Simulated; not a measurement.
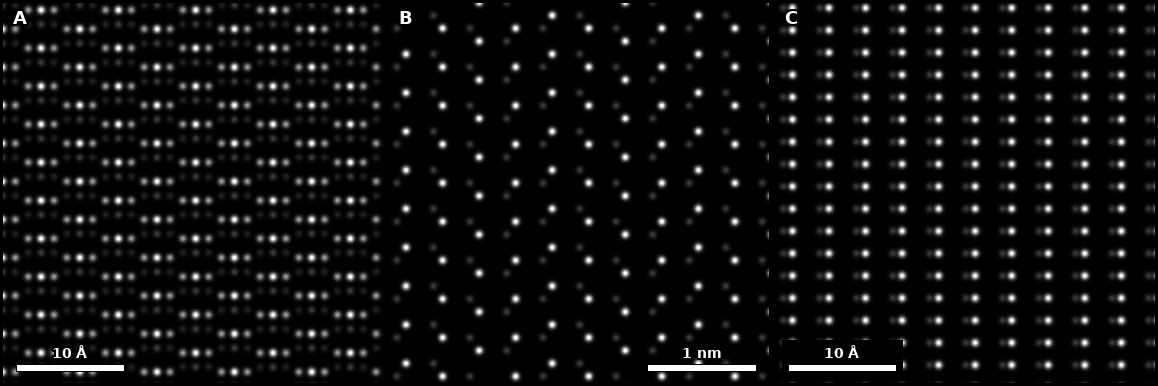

Three views of InP (P6_3mc, No. 186) along different zone axes. Simulation: incoherent imaging, intensity Z^1.6 per atom, probe width 0.50 Å, thin sample. The display is stretched by a gamma of 0.8; percentages refer to the linear signal. Structure used: the geometry relaxed with DFT PBE, scalar-relativistic, plane waves, PAW; the starting structure was generated, so it need not be a known form of this composition.

```
In P
1.0
     4.21014    0.00000    0.00000
    -2.10507    3.64609    0.00000
     0.00000    0.00000   13.78395
In P
4 4
Direct
  0.66667 0.33333 0.99996
  0.00000 0.00000 0.25008
  0.33333 0.66667 0.49996
  0.00000 0.00000 0.75008
  0.66667 0.33333 0.18775
  0.00000 0.00000 0.43721
  0.33333 0.66667 0.68775
  0.00000 0.00000 0.93721
```

### Match the panels to the zone axes [100], [201] and [210].

A is [201]: projected cell 3.59 × 4.06 Å, 116°, plane group cm. B is [100]: projected cell 3.65 × 13.78 Å, 90°, plane group pg. C is [210]: projected cell 2.11 × 3.45 Å, 90°, plane group pm.

The PBE cell relaxation behind this (8 atoms in its input) took 2.5 min on one thread of Arm Neoverse V1, with a peak memory of 0.56 GiB. Command: `dft run input.yaml --threads 1 --pin off --max-ram 2560MiB --backend cpu --events-out ev --progress --plain --runs-dir out`. The host was shared, and the program was a development build.
